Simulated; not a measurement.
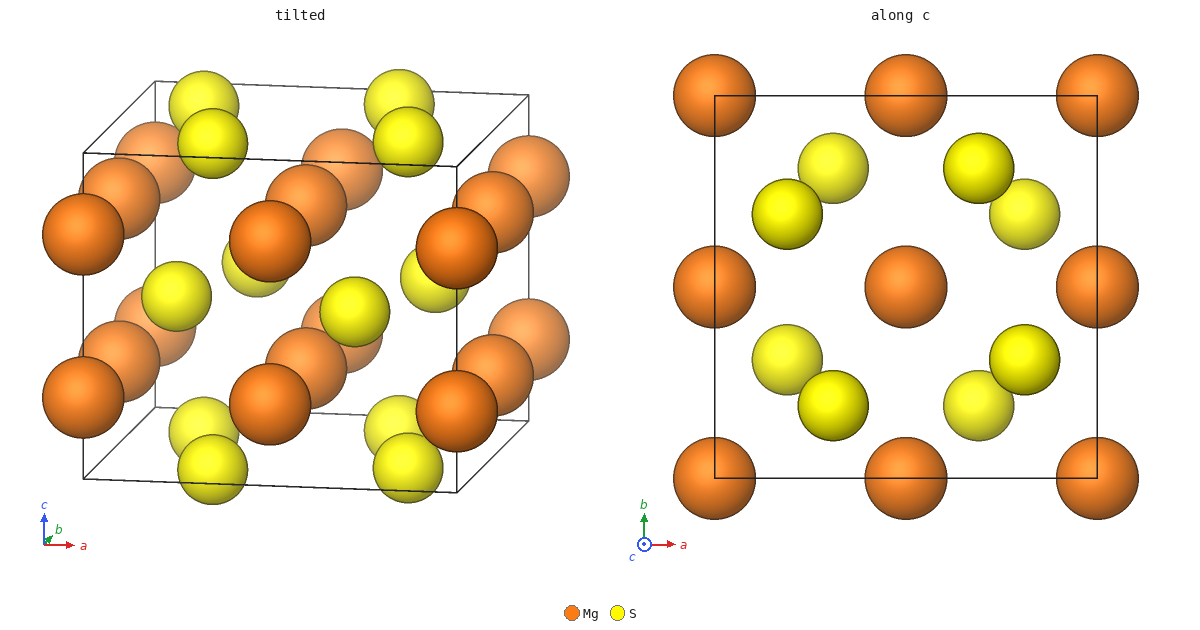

A spheres-only rendering, viewed slightly off an axis and along the c axis. The conventional unit cell is drawn as a box. Cell: a = 7.11 Å, b = 7.11 Å, c = 6.21 Å, α = 90.00°, β = 90.00°, γ = 90.00°.

The structure was taken from a generated cell, made by putting these elements into a known structure type (the compound may or may not exist in this form). The atoms were relaxed in a fixed cell with DFT, PAW plane waves, PBE.

**Describe the arrangement of the atoms.**

Its composition is MgS. The lattice is body-centred tetragonal and the space group I4/mcm (No. 140). Counting shared atoms by their share gives 8 Mg, 8 S, or 16 atoms. S is coordinated by six Mg at about 2.5 to 3.0 Å. Mg takes two kinds of site: 4b with four S in a distorted tetrahedral arrangement at about 2.5 Å; 4a with eight S at about 3.0 Å.

Computational set-up: DFT, PAW plane waves, PBE, plane-wave cutoff 420 eV, k-points about 0.22 Å⁻¹ apart, Methfessel-Paxton smearing of 0.016 eV, no spin polarisation.

**How large a gap does the method give, if there is one?**

A semiconductor at this level, with a gap of 0.40 eV on the k-mesh.

**How charged are the atoms, by the Bader scheme?**

Mg +1.63 e; S -1.63 e.

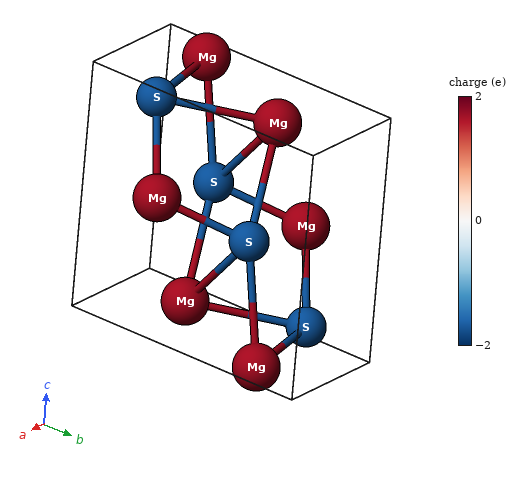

The atoms coloured by those charges. The run's cell of 8 atoms is drawn, so axes and origin can differ from the first picture.

**Is the structure in equilibrium?**

No. All forces vanish to within 0.01 eV/Å. The pressure is -2.9 GPa. The stress isn't hydrostatic: its largest component is 6.6 GPa in size.

Run time: the run behind this (8 atoms in its input) took 38 s of wall time on 2 threads of Arm Neoverse V2, with a peak memory of 0.47 GiB. Command: `dft run input.yaml --threads 2 --pin off --max-ram 2560MiB --backend cpu --events-out ev --progress --plain --runs-dir out`. The host was shared with other jobs. The program was a development build.
